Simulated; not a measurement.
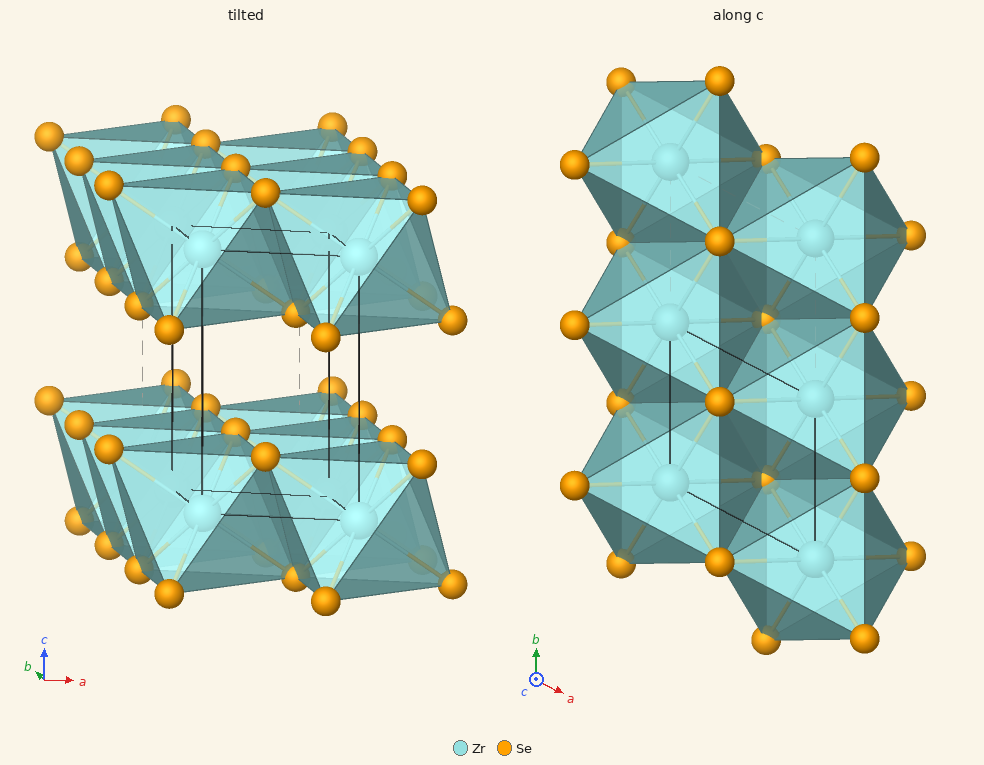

Structure drawing (polyhedral), viewed slightly off an axis and along the c axis. Solid lines give the simulation cell, repeated here 1×2×1 times. Some atoms of the next cells are drawn as well.

The input file of the run:
```yaml
crystal:
  lattice:
    - [3.7881123217, 0.094702808, 0.0]
    - [-1.8120411233, 3.233250099, 0.0]
    - [0.0, 0.0, 6.1800626954]
  atoms:
    - { symbol: Zr, position: [0.0, 0.0, 0.0] }
    - { symbol: Se, position: [0.3396512756, 0.6663734087, 0.2537975481] }
    - { symbol: Se, position: [0.6603487244, 0.3336265913, 0.7462024519] }
kpoints:
  mp_grid: { grid: [6, 6, 4] }
  band_path:
    path:
      - [0.0, 0.0, 0.0]
      - [0.5, 0.0, 0.0]
      - [0.3333333333, 0.3333333333, 0.0]
      - [0.0, 0.0, 0.5]
      - [0.5, 0.0, 0.5]
      - [0.3333333333, 0.3333333333, 0.5]
    npoints: 1
hamiltonian:
  xc: hse06
scf:
  occupations: { method: fermi_dirac, width: 0.02 }
  n_extra_bands: 4
output:
  forces: true
  stress: true
  eigenvalues: true
  write_density: true
  write_potential: true
  elf: true
  volumetric_format: npy
```
Run as:
```sh
dft run input.yaml --threads 4 --pin off --max-ram 4608MiB --backend cpu --events-out ev --progress --plain --runs-dir out
```

Level of theory and settings: DFT, HSE06, plane waves, PAW, plane waves up to 420 eV, the zone sampled with 6×6×4 points, Fermi-Dirac smearing of 0.02 eV, no spin polarisation.

### Predict the gap.

A semiconductor at this level, with a gap of 0.74 eV, indirect; the smallest direct gap is 1.48 eV.

### What is the computed pressure?

The computed pressure is 0.4 GPa (compressed: it would expand). The stress isn't hydrostatic: its largest component is 2.3 GPa in size.

Origin of the cell: a structure type filled with these elements by a generator (whether the compound takes this form wasn't checked). The cell was then strained or its atoms displaced on purpose. It went into a calculation with the program.

Cost: the HSE06 single point behind this (3 atoms in its input) took 92 s on 4 threads of Arm Neoverse V2, with a peak memory of 3.5 GiB. The host was shared, so the time is rough. The program was a development build.
